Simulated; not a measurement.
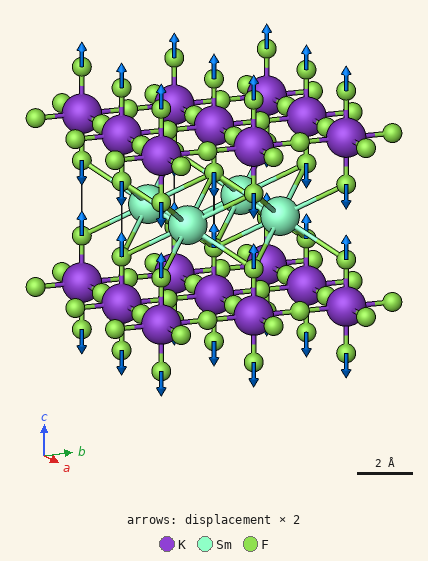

A relaxation of solid KSmF₄ (a generated structure, set up in P4/mmm) (coarse preliminary run). The starting structure is drawn; blue arrows show the displacements (the part carried along by the change of the cell is left out), magnified 2 times.

Style: ball-and-stick. Shown: the cell of the calculation, repeated 2 × 2 × 1 with one cell outlined, slightly off an axis.

Computed with an electronic-structure code, DFT PBE, scalar-relativistic, plane waves, PAW; 4f electrons in the core of a trivalent norm-conserving potential. Set-up: plane-wave cutoff 690 eV; k-point mesh 6 × 6 × 4; occupations gaussian; smearing width 0.1 eV; no spin polarisation; cell and atoms relaxed; force threshold 0.04 eV/Å; at most 70 steps.

**Describe the change and its energy.**

The energy falls by 1292 meV per atom in 6 accepted moves (7 points after the start). Largest force component: 13 eV/Å at the start, 0.017 eV/Å at the end. Pressure: 44.59 GPa at the start and 0.23 GPa at the end. At 1 point the geometry stayed and the basis and grid were re-selected for the new cell (energy shift of 3.8 meV per atom at most each time). The largest moves relative to the cell, 0.49 Å, are those of F atoms. K and Sm stay in place. The volume changes by +42.8 %, with a = b 3.726 → 4.194 Å (+12.5 %), c 6.423 → 7.240 Å (+12.7 %). Among the contacts that change: F–K 1.779 → 2.493 Å, F–K 1.863 → 2.097 Å, F–Sm 2.999 → 3.173 Å. Among the angles between lasting bonds that change: Sm–F–Sm 122.9° → 138.4°, K–F–Sm 118.5° → 110.8°, Sm–F–Sm 76.8° → 82.7°. The space group stays P4/mmm (No. 123). The run took 110 s on 1 thread of Arm Neoverse V1, on a shared host, peak memory 0.51 GiB.
